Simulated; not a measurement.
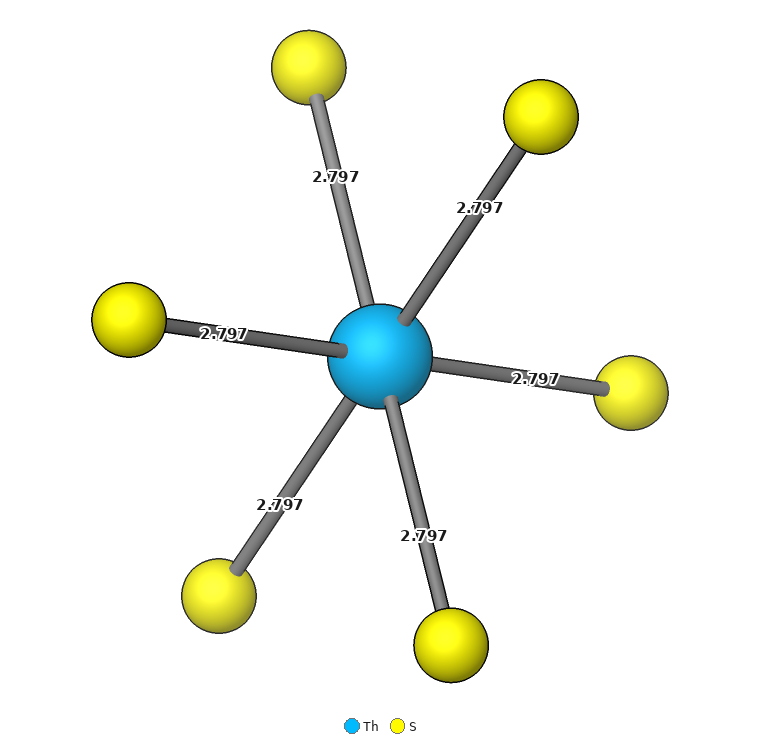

The surroundings of site Th1 (at 0.000, 0.000, 0.000) in ThS$_{2}$ (R-3m, No. 166), with bond lengths in Å.

Origin of the cell: coordinates from a relaxation at fixed volume with the program, DFT PBE, scalar-relativistic, plane waves, PAW; the starting structure was generated, so it need not be a known form of this composition.

```
CELL_PARAMETERS angstrom
4.24103 0.00000 0.00000
-2.12052 3.67284 0.00000
0.00000 0.00000 22.17864
ATOMIC_POSITIONS crystal
Th 0.00000 0.00000 0.00000
S 0.33333 0.66667 0.93903
S 0.00000 0.00000 0.72763
Th 0.66667 0.33333 0.33333
S 0.00000 0.00000 0.27237
S 0.66667 0.33333 0.06097
Th 0.33333 0.66667 0.66667
S 0.66667 0.33333 0.60570
S 0.33333 0.66667 0.39430
```

Bond valence s = exp((R0 − d)/b), R0 fitted to published crystal structures with b = 0.37 Å; R0 in Å: Th4+–S 2.639.

> Calculate the bond-valence sum of Th1 from the bonds drawn.

6 × 0.652 = 3.91 v.u., against a formal valence of 4: a close match.

> And over the whole structure?

| site | x, y, z | formal valence | bond-valence sum | difference |
| --- | --- | --- | --- | --- |
| Th1 | 0.000, 0.000, 0.000 | +4 | 3.91 | -0.09 |
| S1 | 0.333, 0.667, 0.939 | −2 | 1.96 | -0.04 |

These sums include all anions within 5 Å. The global instability index (root mean square of the differences over all atoms) is 0.06 v.u.: little strain. Cells relaxed with PBE tend to have slightly long bonds, which would lower such sums; a cell held at other lengths needn't follow.

A run of the PBE fixed-volume relaxation behind this (3 atoms in its input) needed 8.8 s of wall time on 2 threads of Arm Neoverse N1, with a peak memory of 0.42 GiB. The command was `dft run input.yaml --threads 2 --pin off --max-ram 3072MiB --backend cpu --events-out ev --progress --plain --runs-dir out`. The host was shared with other jobs. The program was a development build.
